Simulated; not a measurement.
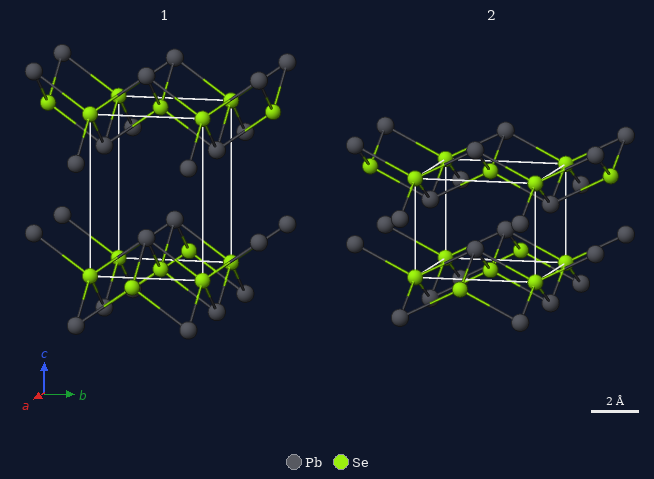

Two geometries of solid PbSe (a generated structure, set up in P4/nmm) (coarse preliminary run), drawn at one scale. One is the start of a relaxation, the other its converged end. A ball-and-stick model of the cell of the calculation, seen slightly off an axis.

Level of theory: DFT PBE, scalar-relativistic, plane waves, PAW. (plane-wave cutoff 420 eV; k-point mesh 4 × 4 × 4; occupations gaussian; smearing width 0.1 eV; no spin polarisation; cell and atoms relaxed; force threshold 0.04 eV/Å; at most 70 steps)

Which of the two is the end point?

Answer. Structure 2 is the relaxed one. After 12 accepted moves (13 points after the start) the energy has fallen by 234 meV per atom. Largest force component: 1.6 eV/Å at the start, 0.013 eV/Å at the end. Pressure: −2.30 GPa at the start and −0.04 GPa at the end. At 1 point the geometry stayed and the basis and grid were re-selected for the new cell (energy shift of 0.1 meV per atom at most each time). The largest moves relative to the cell, 0.26 Å, are those of Pb atoms. Se stays in place. The volume changes by −30.2 %, with a = b 4.997 → 5.341 Å (+6.9 %), c 7.067 → 4.315 Å (−38.9 %). Among the contacts that change: Pb–Se 3.060 → 2.987 Å. Among the angles between lasting bonds that change: Se–Pb–Se 109.5° → 126.8°, Pb–Se–Pb 109.5° → 126.8°, Se–Pb–Se 70.5° → 78.4°. The space group stays P4/nmm (No. 129).

Timing: the PBE cell relaxation behind this (4 atoms in its input) needed 1.7 min of wall time on one thread of Arm Neoverse V1, with a peak memory of 0.45 GiB. The command was `dft run input.yaml --threads 1 --pin off --max-ram 2048MiB --backend cpu --events-out ev --progress --plain --runs-dir out`. The host was shared, so the time is rough. The program was a development build.
